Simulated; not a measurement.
**Band-structure calculation, with input and output: AlGaAs2**

The run: band-structure calculation of AlGaAs2 (I-42d, 8 atoms in the cell). Method and program: DFT, PBE, plane waves, PAW, no spin polarisation.

The structure was built on a prototype by a generator; it need not be a known phase. The geometry comes from this level: r2SCAN.

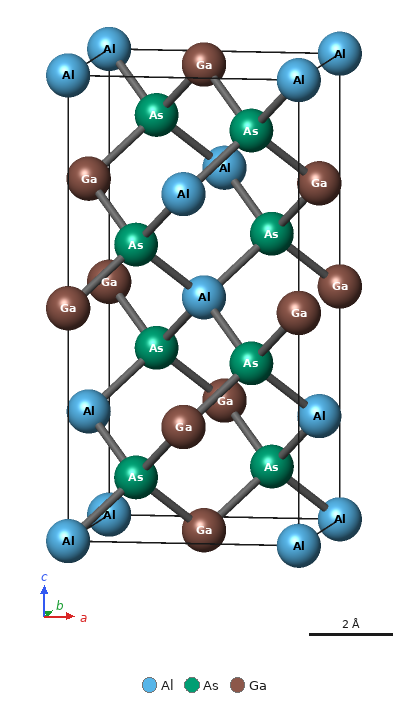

Fig. 1: The structure (ball-and-stick view of the cell 2 times as large as that of the calculation, set on its symmetry axes, seen slightly off an axis). An atom can appear more than once, as a periodic image. Near neighbours in the periodic cell (some may lie outside the picture): Al has 4 As at 2.46 Å; As has 2 Al at 2.46 Å and 2 Ga at 2.46 Å; Ga has 4 As at 2.46 Å.

Input file
```yaml
crystal:
  lattice:
    - [-2.8363087646, 2.8363087646, 5.6750798631]
    - [2.8363087646, -2.8363087646, 5.6750798631]
    - [2.8363087646, 2.8363087646, -5.6750798631]
  atoms:
    - { symbol: Al, position: [0.0, 0.0, 0.0] }
    - { symbol: As, position: [0.375, 0.3748723547, 0.4998723547] }
    - { symbol: Al, position: [0.75, 0.25, 0.5] }
    - { symbol: As, position: [0.1248723547, 0.625, -0.0001276453] }
    - { symbol: Ga, position: [0.5, 0.5, 0.0] }
    - { symbol: As, position: [0.875, 0.8751276453, 0.5001276453] }
    - { symbol: Ga, position: [0.25, 0.75, 0.5] }
    - { symbol: As, position: [0.6251276453, 0.125, 0.0001276453] }
kpoints:
  mp_grid: { grid: [6, 6, 6] }
  band_path:
    path:
      - [[0.0, 0.0, 0.0], [5.078989807457e-19, -5.078989807457e-19, 0.5], [0.25, 0.25, 0.25], [3.272563903548e-17, 0.5, -3.272563903548e-17], [0.0, 0.0, 0.0], [0.5, 0.5, -0.5], [0.312445776098, 0.687554223902, -0.312445776098]]
      - [[-0.312445776098, 0.312445776098, 0.312445776098], [0.0, 0.0, 0.0]]
      - [[5.078989807457e-19, -5.078989807457e-19, 0.5], [-0.124891552196, 0.124891552196, 0.5]]
      - [[0.5, 0.5, -0.124891552196], [0.5, 0.5, -0.5]]
    npoints: 10
hamiltonian:
  xc: pbe
scf:
  occupations: { method: fermi_dirac, width: 0.02 }
  n_extra_bands: 6
output:
  forces: true
  stress: true
  eigenvalues: true
```

Run as:
```bash
dft run input.yaml --threads 4 --pin off --max-ram 6451MiB --backend cpu --events-out ev --progress --plain --runs-dir out
```

What the program printed
```
scf.n_extra_bands = 6 over 46 filled bands (N_el = 92.0): the run solves 52 bands
Engine: dft, aarch64-unknown-linux-gnu
Pseudopotentials: kind: paw
Pseudopotential: Al, paw, valence charge 3, recommended cutoff 420 eV (normal), Al.paw
Pseudopotential: As, paw, valence charge 15, recommended cutoff 420 eV (normal), As.paw
Pseudopotential: Ga, paw, valence charge 13, recommended cutoff 420 eV (normal), Ga.paw
Functional definition: PBE
  parameter kappa = 0.804
  parameter beta = 0.06672455060314922
  exchange = pbe_x(kappa = kappa, mu = beta*pi^2/3)
  correlation = pbe_c(beta = beta)
Crystal: 8 atoms, lattice volume = 182.616 Å³
Basis set: ecut = 420 eV, 3571 PW (Γ), exchange–correlation on 96×96×96 points (8 copies of the dense FFT grid, shifted against one another)
Bands: 52, of which v1, the nominal top of the filled ones, is band 46 counted from 1 (45 counted from 0)
Symmetry: 8 space group operations
Space group: I-42d (ITA 122), of the structure as read, at distance tolerance 5.7e-5 Å
k-points: 30 of 216 (time reversal used)
Non-local potential: Al, projectors of the file, l = 0: 2, l = 1: 2, l = 2: 1
Non-local potential: As, projectors of the file, l = 0: 2, l = 1: 2, l = 2: 3, l = 3: 1
Non-local potential: Ga, projectors of the file, l = 0: 2, l = 1: 2, l = 2: 3, l = 3: 1
PAW form: soft (Blöchl's): semilocal exchange-correlation on the pseudo side does not see the compensation charge
PAW one-centre angular grid: Al, 110 points (default); XC on 64 Gauss nodes
PAW one-centre angular grid: As, 590 points (default); XC on 64 Gauss nodes
PAW one-centre angular grid: Ga, 590 points (default); XC on 64 Gauss nodes
Initial density: superposition of atomic densities (neutral atoms: chi_scale 0, normalization atom), corrected by the library's trained network
Initial wavefunctions: pseudopotential atomic-orbital guess
Functional: x = pbe(κ = 0.804, μ = 0.2195149727645171), c = pbe(β = 0.06672455060314922)
SCF iter   1: F=—  HF=-28068.882334 eV  |F-HF|=—  |Δ(HF+E_count)|=         —  Δρ=1.67e-3  dr2=9.16e-3  ethr=1.77e-3  ⟨swp⟩=6.7  Hψ=5939  notcnv=0
preconditioner: auto → Resta (q_TF=auto, 2.434 Å⁻¹)  ε∞=3.8  [insulator: Δε(μ)=1.231 eV  Ē_g=11.776 eV  σ=0.020 eV  W_gap=1.00  n_scr=36 (ndim 8)  ℏωp=19.8 eV  f_vac=0.039  D(μ)=0.00/eV (n_scr^D=0)  ε∞_Penn≈3.8]
SCF iter   2: F=—  HF=-28068.877994 eV  |F-HF|=—  |Δ(HF+E_count)|=   4.34e-3  Δρ=9.27e-4  dr2=2.50e-3  ethr=9.96e-6  ⟨swp⟩=2.0  Hψ=2774  notcnv=0  defer=47
SCF iter   3: F=—  HF=-28068.877950 eV  |F-HF|=—  |Δ(HF+E_count)|=   4.45e-5  Δρ=5.42e-4  dr2=4.68e-4  ethr=2.72e-6  ⟨swp⟩=2.0  Hψ=2416  notcnv=0  defer=47
SCF iter   4: F=—  HF=-28068.877651 eV  |F-HF|=—  |Δ(HF+E_count)|=   2.99e-4  Δρ=1.81e-4  dr2=7.55e-5  ethr=5.09e-7  ⟨swp⟩=2.0  Hψ=2293  notcnv=0  defer=47
SCF iter   5: F=—  HF=-28068.877711 eV  |F-HF|=—  |Δ(HF+E_count)|=   6.02e-5  Δρ=6.37e-5  dr2=7.85e-6  ethr=8.20e-8  ⟨swp⟩=2.0  Hψ=2893  notcnv=0  defer=47
SCF iter   6: F=—  HF=-28068.877714 eV  |F-HF|=—  |Δ(HF+E_count)|=   3.02e-6  Δρ=2.11e-5  dr2=1.01e-6  ethr=8.53e-9  ⟨swp⟩=2.0  Hψ=2893  notcnv=0  defer=47
SCF iter   7: F=-28068.877714 eV  HF=-28068.877713 eV  |F-HF|=2.31e-7  |Δ(HF+E_count)|=   6.80e-7  Δρ=8.85e-6  dr2=9.72e-8  ethr=1.09e-10  ⟨swp⟩=7.4  Hψ=8002  notcnv=0
SCF 1 converged in 7 iterations: F = -28068.877714 eV  dr2 = 9.72e-8
  greatest PAW one-centre occupation: 0.999 electrons in one spin orbital (limit 2), on the As atom at site 5 (counted from 0), in its partial waves of l = 2
NSCF: frozen V_eff on 94 k-points
SCF converged after 7 iterations
Free energy (F): -28068.877714 eV
Harris-Foulkes:  -28068.877713 eV  (|F-HF|=2.31e-7)
Internal energy: -28068.877714 eV  (E = F + TS)
E sigma→0 (E₀):  -28068.877714 eV
Fermi energy:    7.790565 eV
--- Per-component energies (eV) ---
  E_band       = -1179.437747
  E_kinetic    = 691.545602
  E_local      = -12659.941215  (includes V_loc(G=0)·N_el)
  E_nonlocal   = -1811.070388
  E_hartree    = 6497.990970
  E_xc         = -534.618027
  E_vxc        = -491.184244  (∫ρ·V_xc dr)
  E_paw        = -12255.176715  (= ΣΔE_a)
  E_vpaw       = 95.217163  (= ΣTr[D̂ρ^β])
  E_aug_tail   = -0.000247  (compensation charges beyond the density's cutoff)
  E_ewald      = -7997.607693
  E_smearing   = -0.000000  (= −TS)
  E_closure    = 0.000000  (closes the sum)
  Σ components = -28068.877714   (vs F -28068.877714, Δ=0.00e0)
--- Forces (eV/Å), atoms counted from 1 ---
  atom   1  Al     0.00000000     0.00000000    -0.00000000
  atom   2  As    -0.06060742     0.00000000     0.00000000
  atom   3  Al     0.00000000    -0.00000000    -0.00000000
  atom   4  As    -0.00000000    -0.06060742     0.00000000
  atom   5  Ga     0.00000000    -0.00000000    -0.00000000
  atom   6  As     0.06060742    -0.00000000     0.00000000
  atom   7  Ga     0.00000000     0.00000000    -0.00000000
  atom   8  As    -0.00000000     0.06060742     0.00000000
  max |Σ_I F_I| component: 2.65e-17 eV/Å
--- Stress (GPa, compression-positive) ---
        2.315956       0.000000       0.000000
        0.000000       2.315956      -0.000000
        0.000000       0.000000       2.316970
  P = ⅓ Tr σ = 2.3163 GPa (23.163 kbar)
--- Band table (eV; the first three rows and the last of 30) ---
  k-point 0: bands = ["-27.5924", "-27.5918", "-27.5910", "-27.5910", "-27.5895", "-27.5895", "-27.5892", "-27.5892", "-27.5697", "-27.5691", "-27.5689", "-27.5689", "-27.5676", "-27.5669", "-27.5659", "-27.5659", "-27.5590", "-27.5589", "-27.5589", "-27.5587", "-7.4414", "-7.4414", "-7.4350", "-7.3807", "-7.3743", "-7.3743", "-7.3374", "-7.3351", "-7.3290", "-7.3251", "-5.0811", "-2.8754", "-2.8329", "-2.8329", "0.6865", "1.3243", "1.7575", "3.8534", "3.8541", "4.1272", "4.1272", "4.7743", "4.7743", "7.1572", "7.1572", "7.1613", "8.4001", "8.6329", "9.0727", "11.1654", "11.1654", "11.1716"]
  k-point 1: bands = ["-27.5922", "-27.5917", "-27.5911", "-27.5911", "-27.5895", "-27.5895", "-27.5892", "-27.5892", "-27.5696", "-27.5690", "-27.5690", "-27.5690", "-27.5674", "-27.5668", "-27.5661", "-27.5661", "-27.5590", "-27.5589", "-27.5589", "-27.5587", "-7.4428", "-7.4401", "-7.4344", "-7.3828", "-7.3777", "-7.3753", "-7.3362", "-7.3339", "-7.3288", "-7.3256", "-4.8874", "-3.0365", "-3.0292", "-2.8693", "0.8085", "1.3759", "1.7922", "3.7809", "3.7974", "3.9823", "4.9394", "4.9554", "4.9652", "5.4541", "6.5818", "7.0712", "9.0016", "9.5160", "10.3836", "10.9518", "11.1693", "11.2958"]
  k-point 2: bands = ["-27.5918", "-27.5915", "-27.5913", "-27.5913", "-27.5895", "-27.5895", "-27.5893", "-27.5892", "-27.5694", "-27.5691", "-27.5691", "-27.5691", "-27.5670", "-27.5666", "-27.5664", "-27.5664", "-27.5590", "-27.5590", "-27.5588", "-27.5587", "-7.4449", "-7.4417", "-7.4265", "-7.3950", "-7.3793", "-7.3773", "-7.3334", "-7.3314", "-7.3286", "-7.3272", "-4.3518", "-3.3778", "-3.3491", "-3.0259", "0.9374", "1.1966", "1.7439", "3.4701", "3.4929", "4.9681", "4.9837", "5.3047", "5.4478", "5.8537", "5.8598", "6.7354", "9.4137", "9.6411", "10.0923", "10.5030", "11.3894", "11.3943"]
  k-point 29: bands = ["-27.5923", "-27.5923", "-27.5908", "-27.5908", "-27.5893", "-27.5893", "-27.5893", "-27.5893", "-27.5693", "-27.5693", "-27.5689", "-27.5689", "-27.5673", "-27.5673", "-27.5659", "-27.5659", "-27.5589", "-27.5589", "-27.5588", "-27.5588", "-7.4459", "-7.4459", "-7.4106", "-7.4106", "-7.3680", "-7.3680", "-7.3397", "-7.3397", "-7.3239", "-7.3239", "-4.2380", "-4.2380", "-2.8750", "-2.8750", "1.0383", "1.0383", "3.5968", "3.5968", "4.7699", "4.7699", "4.7723", "4.7723", "5.6677", "5.6677", "5.6758", "5.6758", "8.6422", "8.6422", "8.9286", "8.9286", "9.5997", "9.5997"]
```

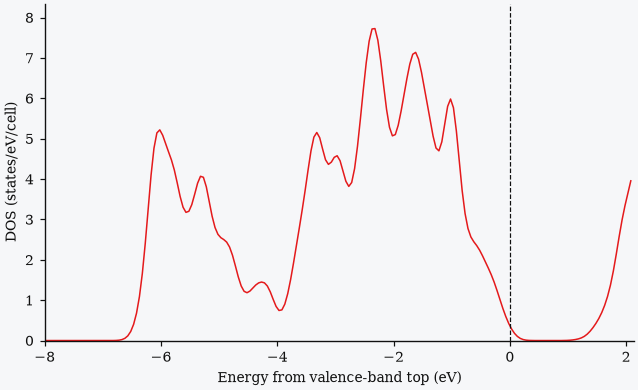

Fig. 2: Density of states (the curve is built from the levels of the k mesh with Gaussians 0.3 eV wide, which also blur the band edges), with energies from the valence-band top. There is a gap of 1.24 eV on the k-point mesh. The curves stop near 1.5 eV above the Fermi level, where the computed bands end. Small ripples come from the finite k-point mesh.

Results in brief

```json
{"quantity": "outcome", "value": "converged"}
{"quantity": "space group (tolerance 0.01 Å)", "value": "I-42d (122)"}
{"quantity": "electrons treated", "value": "92"}
{"quantity": "free energy", "value": "−28068.8777 eV"}
{"quantity": "Fermi energy", "value": "7.791 eV"}
{"quantity": "gap on the k-point mesh", "value": "1.24 eV"}
{"quantity": "pressure", "value": "2.32 GPa"}
{"quantity": "largest force (length of the vector)", "value": "0.061 eV/Å"}
{"quantity": "hardware", "value": "4 threads of Arm Neoverse V2, 24 GiB of memory available, shared host"}
{"quantity": "wall time", "value": "15 s (CPU time 58 s)"}
{"quantity": "peak memory", "value": "0.84 GiB"}
```
